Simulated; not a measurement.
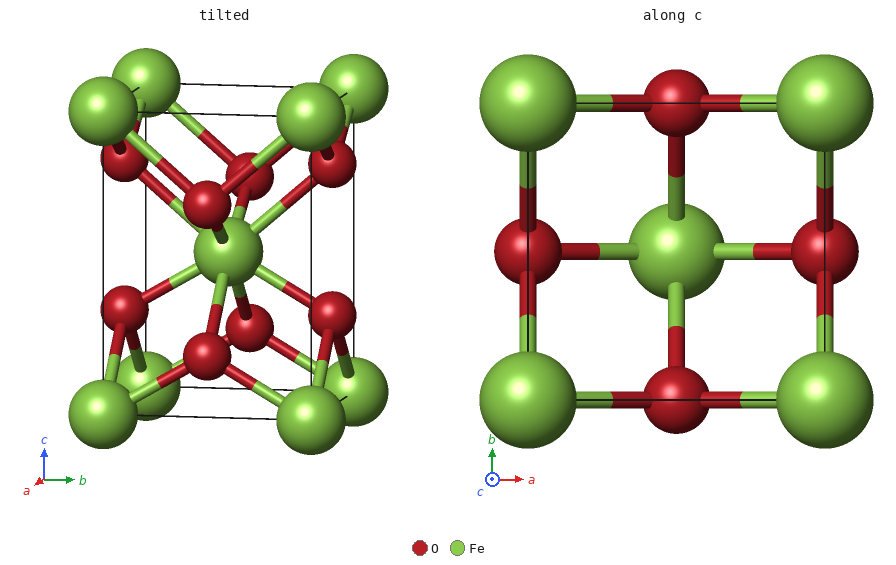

Crystal structure, ball-and-stick style, seen slightly off an axis and along the c axis. The lines enclose the conventional unit cell; boundary atoms appear with their images. Cell: a = 3.43 Å, b = 3.43 Å, c = 4.96 Å, α = 90.00°, β = 90.00°, γ = 90.00°.

Note that this is a generated cell, made by putting these elements into a known structure type (the compound may or may not exist in this form), and that it hasn't been relaxed. It was the input of a calculation with the program.

Describe the crystal.

Answer. The compound is FeO2. It belongs to space group P4_2/nmc (No. 137) and has a primitive tetragonal lattice. Counting shared atoms by their share gives 2 Fe, 4 O, or 6 atoms. O is coordinated by four Fe in a distorted tetrahedral arrangement at about 2.0 to 2.3 Å. Each Fe is bonded to eight O in a distorted cubic arrangement at about 2.0 to 2.3 Å. The bonds build a three-dimensional framework.

The calculation used DFT, PAW plane waves, LDA+U, with a kinetic-energy cutoff of 420 eV, k-point mesh 6×6×5, Fermi-Dirac smearing of 0.1 eV, U_eff = 5.27 eV on Fe d, around-mean-field double counting, collinear spins.

Which atoms carry magnetic moments in this run, and how do they order?

Answer. The state reached has parallel main moments. Sizes: Fe 0.5 μB; net moment 0.2 μB in the run's cell of 6 atoms.

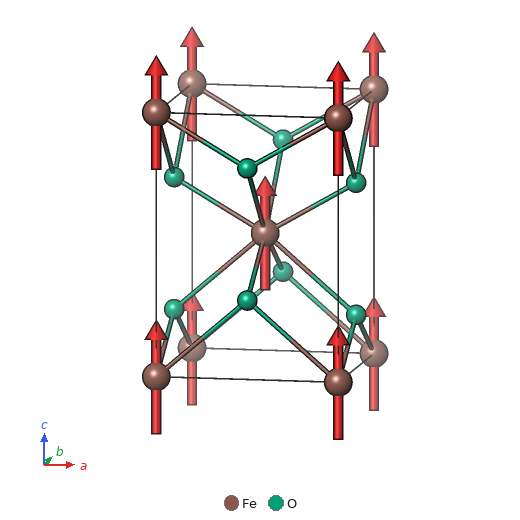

Site moments above 0.25 μB as arrows, small induced ones on non-metal atoms left out (red along the largest or up, blue against, purple across). The run's cell of 6 atoms is drawn.

Classify it as metallic or gapped, with the value.

Answer. No gap: in this calculation bands cross the Fermi level.

How charged are the atoms, by the Bader scheme?

Answer. Fe +1.63 e; O -0.82 e.

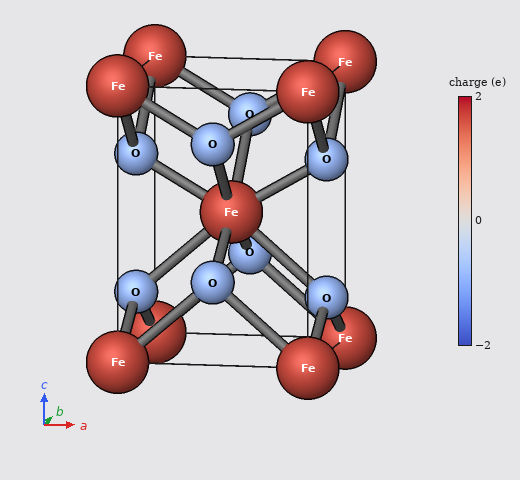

The atoms coloured by those charges. The run's cell of 6 atoms is drawn.

Is this an equilibrium geometry for the method given?

Answer. No. The largest force is 0.41 eV/Å, on O. The pressure is -35.4 GPa, so the cell would contract.

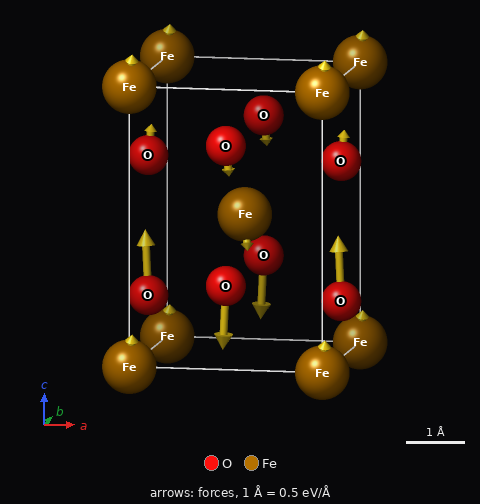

The forces as arrows. The run's cell of 6 atoms is drawn.

Cost: the run behind this (6 atoms in its input) took 3.5 min (wall time) on one thread of Intel Xeon Platinum 8375C (Ice Lake). Command: `dft run input.yaml --threads 1 --pin off --max-ram 2560MiB --backend cpu --events-out ev --progress --plain --runs-dir out`. The host was shared, so the time is rough. The program was a development build.
